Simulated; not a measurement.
# Run report: ZrSe₂, single-point calculation

ZrSe₂ (P-3m1, 3 atoms in the cell), computed with DFT, PBE, plane waves, PAW, no spin polarisation.

The structure was built on a prototype by a generator; it need not be a known phase.

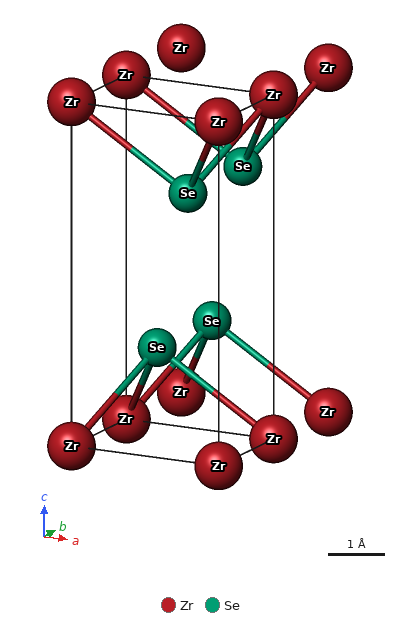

*The structure as given in the input (ball-and-stick view of the cell of the calculation, repeated 1 × 2 × 1, seen slightly off an axis). An atom can appear more than once, as a periodic image.*

Near neighbours in the periodic cell (some may lie outside the picture): Zr has 6 Se at 2.70 Å; Se has 3 Zr at 2.70 Å.

### Input
```yaml
crystal:
  lattice:
    - [3.773411074112, 2.857994922264e-11, 7.098757415102e-19]
    - [-1.886705537081, 3.267869849088, -1.419751483039e-18]
    - [1.145176903775e-18, -1.983504580993e-18, 6.272962281324]
  atoms:
    - { symbol: Zr, position: [-9.073244266851e-36, -9.724673896047e-36, 1.957702525385e-35] }
    - { symbol: Se, position: [0.3333333333333, 0.6666666666667, 0.2534160671809] }
    - { symbol: Se, position: [0.6666666666667, 0.3333333333333, 0.7465839328191] }
basis:
  ecutwfc: 420
  ecutrho_ratio: 4
kpoints:
  mp_grid: { grid: [8, 8, 4] }
hamiltonian:
  xc: pbe
scf:
  occupations: { method: gaussian, width: 0.05 }
  eigensolver: { kind: davidson }
output:
  forces: true
  stress: true
  write_density: true
  write_potential: true
  elf: true
  volumetric_format: npy
```

Machine: 4 threads of Arm Neoverse V2, 24 GiB of memory available, shared host.

Command:
```bash
dft run input.yaml --threads 4 --pin off --max-ram 8192MiB --backend cpu --events-out ev --progress --plain --runs-dir out
```

### What the program printed
```
Engine: dft, aarch64-unknown-linux-gnu
Pseudopotentials: kind: paw
Pseudopotential: Zr, paw, valence charge 12, recommended cutoff 420 eV (normal), Zr.paw
Pseudopotential: Se, paw, valence charge 16, recommended cutoff 420 eV (normal), Se.paw
Functional definition: PBE
  parameter kappa = 0.804
  parameter beta = 0.06672455060314922
  exchange = pbe_x(kappa = kappa, mu = beta*pi^2/3)
  correlation = pbe_c(beta = beta)
Crystal: 3 atoms, lattice volume = 77.352 Å³
Basis set: ecut = 420 eV, 1521 PW (Γ), exchange–correlation on 54×54×90 points (8 copies of the dense FFT grid, shifted against one another)
Bands: 27, of which v1, the nominal top of the filled ones, is band 22 counted from 1 (21 counted from 0)
Symmetry: 12 space group operations
Space group: P-3m1 (ITA 164), of the structure as read, at distance tolerance 4.3e-5 Å
k-points: 35 of 256
Non-local potential: Zr, projectors of the file, l = 0: 3, l = 1: 2, l = 2: 2, l = 3: 2
Non-local potential: Se, projectors of the file, l = 0: 2, l = 1: 2, l = 2: 3, l = 3: 1
PAW form: soft (Blöchl's): semilocal exchange-correlation on the pseudo side does not see the compensation charge
PAW one-centre angular grid: Zr, 590 points (default); XC on 64 Gauss nodes
PAW one-centre angular grid: Se, 590 points (default); XC on 64 Gauss nodes
Initial density: superposition of atomic densities (neutral atoms: chi_scale 0, normalization atom), corrected by the library's trained network
Initial wavefunctions: pseudopotential atomic-orbital guess
Functional: x = pbe(κ = 0.804, μ = 0.2195149727645171), c = pbe(β = 0.06672455060314922)
SCF iter   1: F=—  HF=-15126.047889 eV  |F-HF|=—  |Δ(HF+E_count)|=         —  Δρ=1.10e-3  dr2=7.57e-4  ethr=1.77e-3  ⟨swp⟩=5.7  Hψ=3583  notcnv=0
preconditioner: auto → Resta (q_TF=auto, 2.483 Å⁻¹)  ε∞=5.6  [insulator: Δε(μ)=0.277 eV  Ē_g=7.864 eV  σ=0.050 eV  W_gap=1.00  n_scr=22 (ndim 8)  ℏωp=16.9 eV  f_vac=0.063  D(μ)=0.00/eV (n_scr^D=0)  ε∞_Penn≈5.6]
SCF iter   2: F=—  HF=-15126.048762 eV  |F-HF|=—  |Δ(HF+E_count)|=   8.73e-4  Δρ=6.23e-4  dr2=1.96e-4  ethr=1.72e-6  ⟨swp⟩=4.5  Hψ=2736  notcnv=0
SCF iter   3: F=—  HF=-15126.048933 eV  |F-HF|=—  |Δ(HF+E_count)|=   1.71e-4  Δρ=1.57e-4  dr2=2.78e-5  ethr=4.45e-7  ⟨swp⟩=4.0  Hψ=2054  notcnv=0
SCF iter   4: F=—  HF=-15126.048944 eV  |F-HF|=—  |Δ(HF+E_count)|=   1.12e-5  Δρ=6.44e-5  dr2=3.07e-6  ethr=6.32e-8  ⟨swp⟩=3.1  Hψ=1886  notcnv=0
SCF iter   5: F=—  HF=-15126.048947 eV  |F-HF|=—  |Δ(HF+E_count)|=   2.69e-6  Δρ=2.01e-5  dr2=4.43e-7  ethr=6.98e-9  ⟨swp⟩=4.0  Hψ=2597  notcnv=0
SCF iter   6: F=-15126.048946 eV  HF=-15126.048946 eV  |F-HF|=2.16e-8  |Δ(HF+E_count)|=   4.63e-7  Δρ=8.20e-6  dr2=5.48e-8  ethr=1.01e-9  ⟨swp⟩=3.0  Hψ=2348  notcnv=0
the search or the solves at the SCF's close seem to have found levels that the self-consistency loop had missed (the run counts 1). By its estimate they hold under 1e-12 electrons; where the run keeps them, the occupations were computed again with them
SCF 1 converged in 6 iterations: F = -15126.048946 eV  dr2 = 5.48e-8
  Residual-converged pass: ⟨swp⟩=6.2  Hψ=4249  notcnv=0  max |occ|·‖R‖ = 9.4e-9 eV (tolerance 1.0e-8 eV)  dr2=5.76e-8  dr2_onsite=2.95e-8  max |Δocc| = 3.3e-13
  greatest PAW one-centre occupation: 1.000 electrons in one spin orbital (limit 2), on the Se atom at site 2 (counted from 0), in its partial waves of l = 2
SCF converged after 6 iterations
Free energy (F): -15126.048946 eV
Harris-Foulkes:  -15126.048946 eV  (|F-HF|=2.16e-8)
Internal energy: -15126.048946 eV  (E = F + TS)
E sigma→0 (E₀):  -15126.048946 eV
Entropy (-TS):   -0.000000 eV (-0.000 meV/atom)
Fermi energy:    8.850767 eV
--- Per-component energies (eV) ---
  E_band       = -897.503467
  E_kinetic    = 569.968350
  E_local      = -5869.447547  (includes V_loc(G=0)·N_el)
  E_nonlocal   = -1114.019025
  E_hartree    = 2772.478155
  E_xc         = -371.107692
  E_vxc        = -388.544594  (∫ρ·V_xc dr)
  E_paw        = -6775.314847  (= ΣΔE_a)
  E_vpaw       = 359.585217  (= ΣTr[D̂ρ^β])
  E_aug_tail   = -0.001177  (compensation charges beyond the density's cutoff)
  E_ewald      = -4338.605163
  E_smearing   = -0.000000  (= −TS)
  E_closure    = -0.000000  (closes the sum)
  Σ components = -15126.048946   (vs F -15126.048946, Δ=0.00e0)
--- Forces (eV/Å), atoms counted from 1 ---
  atom   1  Zr     0.00000000    -0.00000000     0.00000000
  atom   2  Se     0.00000000     0.00000000    -0.01376241
  atom   3  Se    -0.00000000    -0.00000000     0.01376241
  max |Σ_I F_I| component: 2.31e-18 eV/Å
--- Stress (GPa, compression-positive) ---
        1.062721      -0.000000       0.000000
       -0.000000       1.062721      -0.000000
       -0.000000      -0.000000       1.082277
  P = ⅓ Tr σ = 1.0692 GPa (10.692 kbar)
--- Band table (eV; the first three rows and the last of 35) ---
  k-point 0: bands = ["-40.7609", "-38.1886", "-38.1886", "-38.1884", "-38.1884", "-38.1840", "-38.1838", "-38.1802", "-38.1802", "-38.1802", "-38.1802", "-18.8041", "-18.6933", "-18.6933", "-4.4784", "-3.2829", "4.0124", "6.1409", "6.1409", "8.6393", "8.7196", "8.7196", "9.7989", "9.7989", "10.1567", "12.9315", "12.9315"]
  k-point 1: bands = ["-40.7609", "-38.1887", "-38.1887", "-38.1884", "-38.1884", "-38.1840", "-38.1838", "-38.1803", "-38.1803", "-38.1801", "-38.1801", "-18.8043", "-18.6933", "-18.6933", "-4.3698", "-3.4454", "4.4302", "6.1640", "6.1640", "7.6242", "8.6359", "8.6359", "9.7868", "9.7868", "10.4754", "13.1133", "13.1133"]
  k-point 2: bands = ["-40.7609", "-38.1887", "-38.1887", "-38.1884", "-38.1884", "-38.1839", "-38.1839", "-38.1803", "-38.1803", "-38.1801", "-38.1801", "-18.8044", "-18.6933", "-18.6933", "-4.2073", "-3.6598", "5.1086", "6.1880", "6.1880", "6.5801", "8.5548", "8.5548", "9.7742", "9.7742", "10.5964", "13.3046", "13.3046"]
  k-point 34: bands = ["-40.7491", "-38.1887", "-38.1886", "-38.1885", "-38.1857", "-38.1835", "-38.1835", "-38.1800", "-38.1799", "-38.1798", "-38.1797", "-18.8475", "-18.7951", "-18.7532", "-3.3730", "-3.2162", "4.7176", "5.0534", "5.7700", "6.2198", "6.5730", "6.9406", "10.2148", "11.0421", "11.0757", "13.1197", "13.9839"]
```

### File rho_z.tsv
```
# z_ang	rho[e/angstrom^3]
# format = dft-planar-average/11
# lattice	3.773411074	0.000000000	0.000000000
# lattice	-1.886705537	3.267869849	-0.000000000
# lattice	-0.000000000	0.000000000	6.272962281
# sites	3
# site	40	-0.000000000	-0.000000000	0.000000000
# site	34	-0.000000000	2.178579899	1.589669431
# site	34	1.886705537	1.089289950	4.683292850
0.000000	7.096764e-1
0.139399	7.018870e-1
0.278798	6.674576e-1
0.418197	5.926940e-1
0.557597	4.939247e-1
0.696996	4.080465e-1
0.836395	3.674098e-1
0.975794	3.988677e-1
1.115193	5.384131e-1
1.254592	8.344273e-1
1.393992	1.258667e0
1.533391	1.581569e0
1.672790	1.529175e0
1.812189	1.139576e0
1.951588	7.066259e-1
2.090987	4.156995e-1
2.230387	2.595438e-1
2.369786	1.770249e-1
2.509185	1.264726e-1
2.648584	8.994659e-2
2.787983	6.479787e-2
2.927382	4.941738e-2
3.066782	4.215258e-2
3.206181	4.215258e-2
3.345580	4.941738e-2
3.484979	6.479787e-2
3.624378	8.994659e-2
3.763777	1.264726e-1
3.903177	1.770249e-1
4.042576	2.595438e-1
4.181975	4.156995e-1
4.321374	7.066259e-1
4.460773	1.139576e0
4.600172	1.529175e0
4.739572	1.581569e0
4.878971	1.258667e0
5.018370	8.344273e-1
5.157769	5.384131e-1
5.297168	3.988677e-1
5.436567	3.674098e-1
5.575966	4.080465e-1
5.715366	4.939247e-1
5.854765	5.926940e-1
5.994164	6.674576e-1
6.133563	7.018870e-1
```

### File v_z.tsv
```
# z_ang	v_es[eV]	v_tot[eV]
# format = dft-planar-average/11
# xc	pbe
# density_cutoff_ev	1680
# datasets	Zr=:simpson_from_first_knot:soft	Se=:simpson_from_first_knot:soft
# lattice	3.773411074	0.000000000	0.000000000
# lattice	-1.886705537	3.267869849	-0.000000000
# lattice	-0.000000000	0.000000000	6.272962281
# sites	3
# site	40	-0.000000000	-0.000000000	0.000000000
# site	34	-0.000000000	2.178579899	1.589669431
# site	34	1.886705537	1.089289950	4.683292850
0.000000	-4.176663e0	-1.583134e1
0.139399	-3.740904e0	-1.537372e1
0.278798	-2.515359e0	-1.406310e1
0.418197	-7.339154e-1	-1.211755e1
0.557597	1.217423e0	-9.936785e0
0.696996	2.741271e0	-8.175336e0
0.836395	3.582629e0	-7.146893e0
0.975794	4.077569e0	-6.573891e0
1.115193	4.575778e0	-6.160624e0
1.254592	5.093499e0	-5.836478e0
1.393992	5.561517e0	-5.534651e0
1.533391	5.967162e0	-5.140789e0
1.672790	6.331893e0	-4.581307e0
1.812189	6.696093e0	-3.818317e0
1.951588	7.122380e0	-2.820920e0
2.090987	7.710983e0	-1.557957e0
2.230387	8.635775e0	7.418332e-2
2.369786	9.969063e0	2.127056e0
2.509185	1.139332e1	4.272541e0
2.648584	1.240916e1	5.969325e0
2.787983	1.298051e1	7.133032e0
2.927382	1.330726e1	7.889015e0
3.066782	1.345735e1	8.255879e0
3.206181	1.345735e1	8.255879e0
3.345580	1.330726e1	7.889015e0
3.484979	1.298051e1	7.133032e0
3.624378	1.240916e1	5.969325e0
3.763777	1.139332e1	4.272541e0
3.903177	9.969063e0	2.127056e0
4.042576	8.635775e0	7.418332e-2
4.181975	7.710983e0	-1.557957e0
4.321374	7.122380e0	-2.820920e0
4.460773	6.696093e0	-3.818317e0
4.600172	6.331893e0	-4.581307e0
4.739572	5.967162e0	-5.140789e0
4.878971	5.561517e0	-5.534651e0
5.018370	5.093499e0	-5.836478e0
5.157769	4.575778e0	-6.160624e0
5.297168	4.077569e0	-6.573891e0
5.436567	3.582629e0	-7.146893e0
5.575966	2.741271e0	-8.175336e0
5.715366	1.217423e0	-9.936785e0
5.854765	-7.339154e-1	-1.211755e1
5.994164	-2.515359e0	-1.406310e1
6.133563	-3.740904e0	-1.537372e1
```

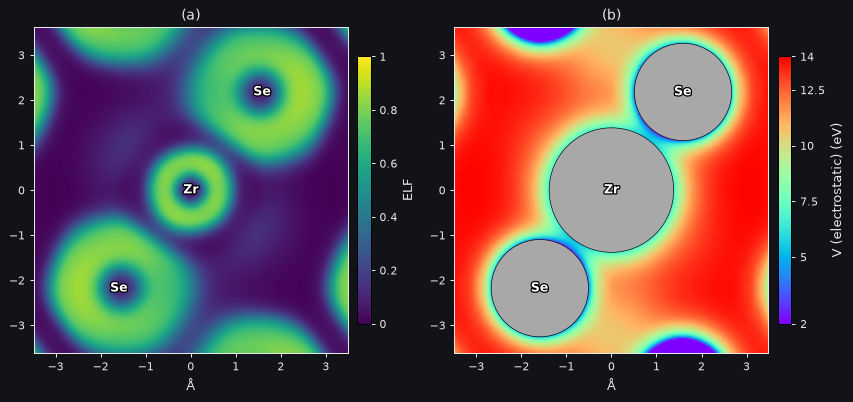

*(a) ELF; (b) electrostatic potential (local pseudopotential plus Hartree) felt by an electron on the (110) plane of the conventional cell. Grey discs, where drawn, cover atomic cores.*

Zr–Se (2.70 Å): the ELF is about 0.45 at the midpoint. The strong features right at Zr lie inside the PAW spheres (semicore, d or f shells) and say nothing about bonding. Outside the cores the potential energy rises away from the atoms and is highest about 2.6 Å from the nearest atoms; outside the discs it spans about 11 eV, and its zero is arbitrary. The plotted fields are those of the smooth pseudo-waves, so they aren't physical inside the PAW spheres.

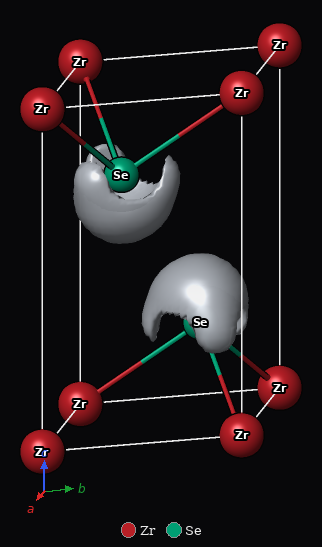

*Isosurface of the ELF at 0.8 (grey), seen slightly off an axis. Only the valence region is drawn (cores and ρ < 0.01 e/Å³ removed). Sticks mark near contacts. The outline is the cell set on symmetry axes.*

Profiles from the grid: Zr–Se (2.70 Å): the ELF is about 0.45 at the midpoint.

### Key numbers

- outcome: converged
- space group (tolerance 0.01 Å): P-3m1 (164)
- electrons treated: 44
- free energy: −15126.0489 eV
- Fermi energy: 8.851 eV
- pressure: 1.07 GPa
- largest force (length of the vector): 0.014 eV/Å
- wall time: 1.3 s (CPU time 4.8 s)
- peak memory: 0.4 GiB

Settings noted for this run: scf.eigensolver.kind = "davidson".
